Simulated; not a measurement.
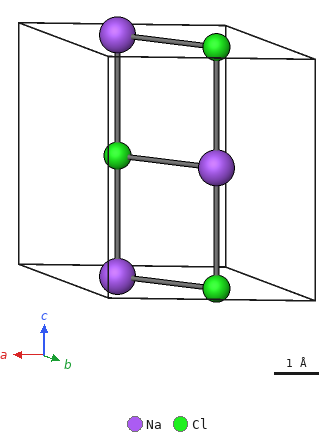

Lattice vibrations of solid NaCl (a generated structure), space group P6₃/mmc (No. 194), at the zone centre. A ball-and-stick model of the cell of the calculation, seen from a free direction.

All numbers below come from DFT PBE, scalar-relativistic, plane waves, PAW.

Input file:
```yaml
crystal:
  lattice:
    - [4.7815761665, 0.0, 0.0]
    - [-2.3907880833, 4.1409664303, 0.0]
    - [0.0, 0.0, 5.65691991]
  atoms:
    - { symbol: Na, position: [0.6666666667, 0.3333333333, 4.558e-07] }
    - { symbol: Na, position: [0.3333333333, 0.6666666667, 0.5000004558] }
    - { symbol: Cl, position: [0.6666666667, 0.3333333333, 0.4999995442] }
    - { symbol: Cl, position: [0.3333333333, 0.6666666667, 0.9999995442] }
basis:
  ecutwfc: 420
kpoints:
  mp_grid: { grid: [6, 6, 4] }
hamiltonian:
  xc: pbe
scf:
  occupations: { method: fixed }
output:
  eigenvalues: true
phonons:
  method: dfpt
  dielectric: true
  rigid_motions: translations
  eigenvectors: true
  qmesh: [2, 2, 1]
  temperatures: { t_max: 1000, t_step: 100 }
  qpath:
    path:
      - [[0.0, 0.0, 0.0], [0.5, 0.0, 0.0], [0.33333333, 0.33333333, 0.0], [0.0, 0.0, 0.0], [0.0, 0.0, 0.5], [0.5, 0.0, 0.5], [0.33333333, 0.33333333, 0.5], [0.0, 0.0, 0.5]]
      - [[0.5, 0.0, 0.5], [0.5, 0.0, 0.0]]
      - [[0.33333333, 0.33333333, 0.5], [0.33333333, 0.33333333, 0.0]]
    npoints: 8
```

Launched with:
```bash
dft run input.yaml --threads 1 --pin off --max-ram 2560MiB --backend cpu --events-out ev --progress --plain --runs-dir out
```

Frequencies are those without the non-analytic (LO–TO) term.

### Which optical modes does it have, at what frequencies, and is it stable there?

The calculation's cell holds 4 atoms, so there are 9 optical modes, in 6 levels. The optical modes span 2E₂g + 2B₁g + A₂u + E₁u. No level is unstable.

```
level  symmetry  frequency (cm⁻¹)         activity
    1       E₂g                84     Raman-active
    2       B₁g               129           silent
    3       A₂u               155  infrared-active
    4       E₁u               177  infrared-active
    5       E₂g               178     Raman-active
    6       B₁g               180           silent
```

The modes drawn as arrows (one member of each degenerate set):

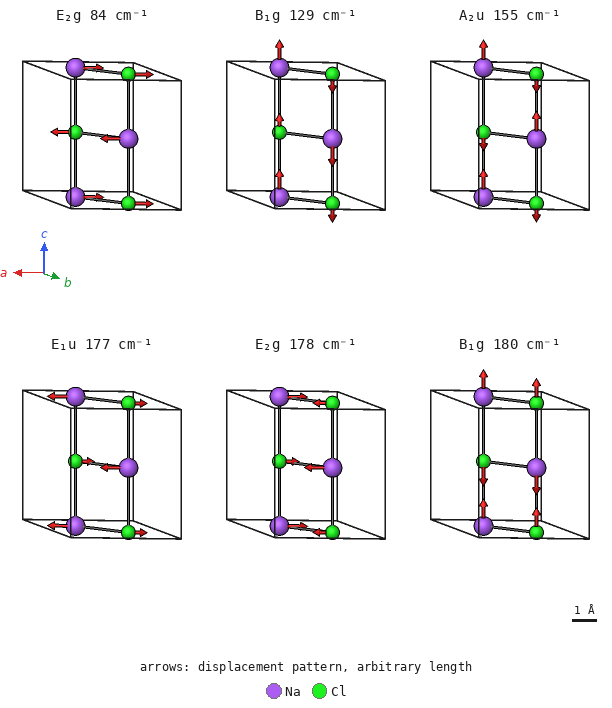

Time and hardware: the PBE phonon run behind this took 2.5 min of wall time on one thread of Arm Neoverse V1, with a peak memory of 0.75 GiB. The host was shared with other jobs. The program was a development build.
